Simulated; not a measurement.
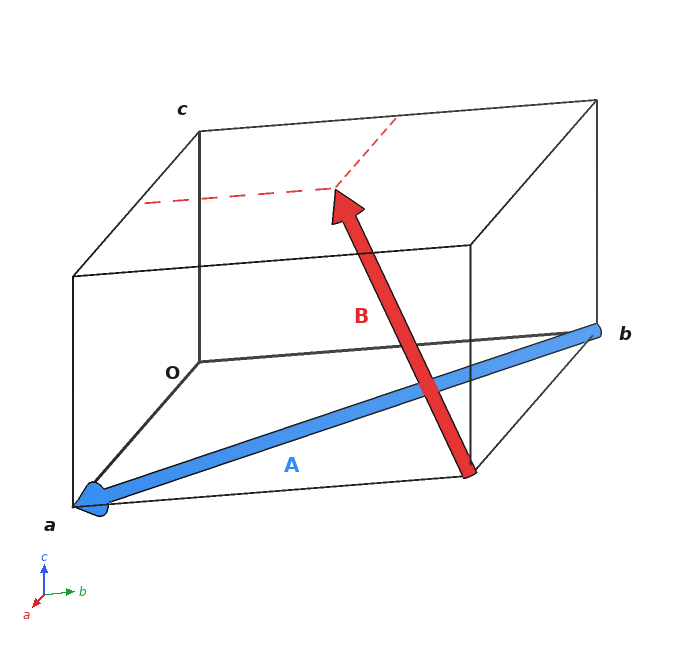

Crystal: Co, the end point of a relaxation with DFT, PBE, plane waves (420 eV) with PAW, scalar-relativistic; the starting structure was generated, so it need not be a known form of this composition. Each arrow starts at a corner of the unit cell and ends on its surface; where a tip isn't a corner, dashed lines run from it parallel to the axes. The drawing is computed from the coordinates (standard cell, symmetry found to 0.002 Å).

a = 3.910 Å, b = 3.910 Å, c = 2.396 Å, α = 90.00°, β = 90.00°, γ = 120.00°.

Question: Index the directions.

Answer: Arrow A runs from (0, 1, 0) to (1, 0, 0), so [1 −1 0], in four indices [1 −1 0 0]; Arrow B runs from (1, 1, 0) to (1/2, 1/2, 1), so [−1 −1 2], in four indices [−1 −1 2 6].

Question: How long is the vector ua + vb + wc in each case, and what angles do the directions make?

Answer: A 6.772 Å; B 6.185 Å. A–B: 90.0°.

Question: In P6/mmm, No. 191, how many directions are equivalent to A (Laue class 6/mmm, both senses counted)?

Answer: 6.

The PBE relaxation behind this (3 atoms in its input) took 37 s of wall time on one thread of Intel Xeon Platinum 8259CL (Skylake/Cascade Lake). Command: `dft run input.yaml --threads 1 --pin off --max-ram 3584MiB --backend cpu --events-out ev --progress --plain --runs-dir out`. The host was shared, and the program was a development build.
